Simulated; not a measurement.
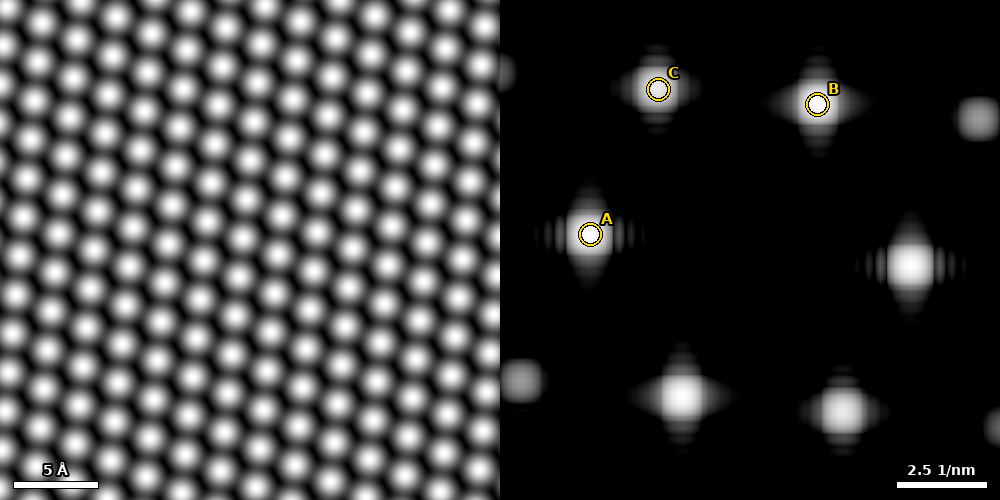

iDPC-like image of a crystal. Simulated as the projected potential of neutral atoms (B = 0.5 Å²) blurred by a 1.19 Å probe, the thin-sample limit of integrated differential phase contrast. The display is stretched by a gamma of 0.65; percentages refer to the linear signal.

The right panel is the modulus of the image's Fourier transform on a logarithmic scale.

Q: Which lattice spacings do the marked spots stand for, and what angle do A and B enclose?

A: 2.2 Å, B: 2.2 Å, C: 1.9 Å; A and B enclose about 109°.

The crystal is Os (Fm-3m, No. 225) along [110]; the spots are (1 -1 1), (-1 1 1) and (002). Atomic positions: the geometry relaxed with the program, DFT PBEsol, scalar-relativistic, plane waves, PAW; the starting structure was generated, so it need not be a known form of this composition.

The PBEsol cell relaxation behind this needed 17 s (wall time) on one thread (processor not recorded). The program was a development build.
